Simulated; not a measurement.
System: Li₃BrO, space group Pm-3m (No. 221) (cell built by us, not taken from a database).

Structure:
```xyz
5
Lattice="3.9878 0.0000 0.0000 0.0000 3.9878 0.0000 0.0000 0.0000 3.9878" Properties=species:S:1:pos:R:3 pbc="T T T"
Li    0.0000    0.0000    1.9939
Li    1.9939    0.0000    0.0000
Li    0.0000    1.9939    0.0000
Br    1.9939    1.9939    1.9939
O     0.0000    0.0000    0.0000
```

Input of one of the runs behind the figure:
```
crystal:
  lattice:
    - [3.9475595038, 0.0, 0.0]
    - [0.0, 3.9475595038, 0.0]
    - [0.0, 0.0, 3.9475595038]
  atoms:
    - { symbol: Li, position: [0.0, 0.0, 0.5] }
    - { symbol: Li, position: [0.5, 0.0, 0.0] }
    - { symbol: Li, position: [0.0, 0.5, 0.0] }
    - { symbol: Br, position: [0.5, 0.5, 0.5] }
    - { symbol: O, position: [0.0, 0.0, 0.0] }
basis:
  ecutwfc: 420
kpoints:
  mp_grid: { grid: [6, 6, 6] }
hamiltonian:
  xc: pbe
scf:
  occupations: { method: gaussian, width: 0.02 }
output:
  forces: true
  stress: true
  eigenvalues: true
```

Launched with:
```bash
dft run input.yaml --threads 1 --pin off --max-ram 2048MiB --backend cpu --events-out ev --progress --plain --runs-dir out
```

Computed with an electronic-structure code: third-order Birch-Murnaghan fit to density functional energies at scaled volumes of the given relaxed cell, shape and atoms relaxed at each volume (as far as symmetry leaves them free); energies count from the fitted minimum; plane waves with PAW datasets, Γ-centred k mesh. Level: PBE, no spin polarisation.

wave cutoff 420 eV; k mesh 6×6×6; occupations Gaussian; smearing width 0.02 eV.

What does the calculation give for the energy above the minimum, pressure and gap on the k mesh against volume? The volume takes the values 11.162, 11.542, 11.923, 12.303, 12.684, 13.064, 13.445, 13.952 Å³/atom.

A third-order Birch–Murnaghan fit gives V0 = 12.68 Å³/atom, B0 = 49.1 GPa and B′ = 4.1. The energy above the minimum is 34.4 meV/atom at volume 11.162 Å³/atom and 16.7 meV/atom at 13.952 Å³/atom; the lowest computed point is at volume 12.684 Å³/atom (0.0 meV/atom). The pressure falls from 8.09 GPa at volume 11.162 Å³/atom to −3.88 GPa at 13.952 Å³/atom, and changes sign near 12.68 Å³/atom. The gap on the k mesh stays open and runs from 4.526 eV at volume 11.162 Å³/atom to 3.831 eV at 13.952 Å³/atom.

```tsv
volume (Å³/atom)	energy above the minimum (meV/atom)	pressure (GPa)	gap on the k mesh (eV)
11.162	34.4	8.09	4.526
11.542	18.2	5.57	4.494
11.923	7.6	3.41	4.463
12.303	1.8	1.56	4.431
12.684	0.0	-0.03	4.394
13.064	1.7	-1.39	4.211
13.445	6.5	-2.56	4.040
13.952	16.7	-3.88	3.831
```

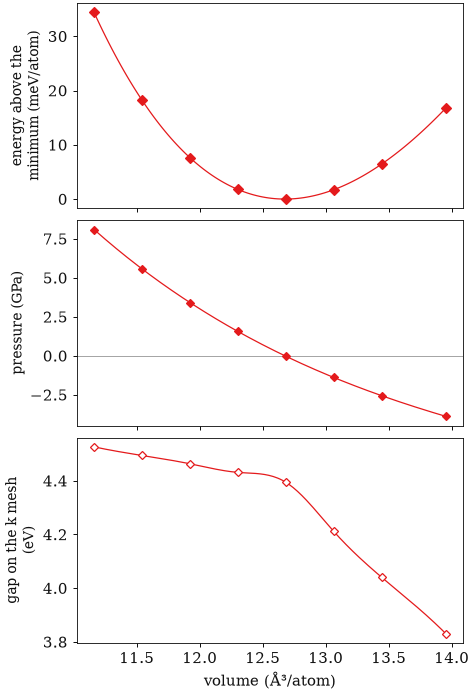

Wall times with 5 atoms in the input, where recorded: PBE single point (7 runs), 1.4 to 1.7 s each; PBE cell relaxation, 4.8 s. They ran on one thread of Arm Neoverse V2. Each time covers all that its run computed. The hosts were shared, so the times are rough. The program was a development build.
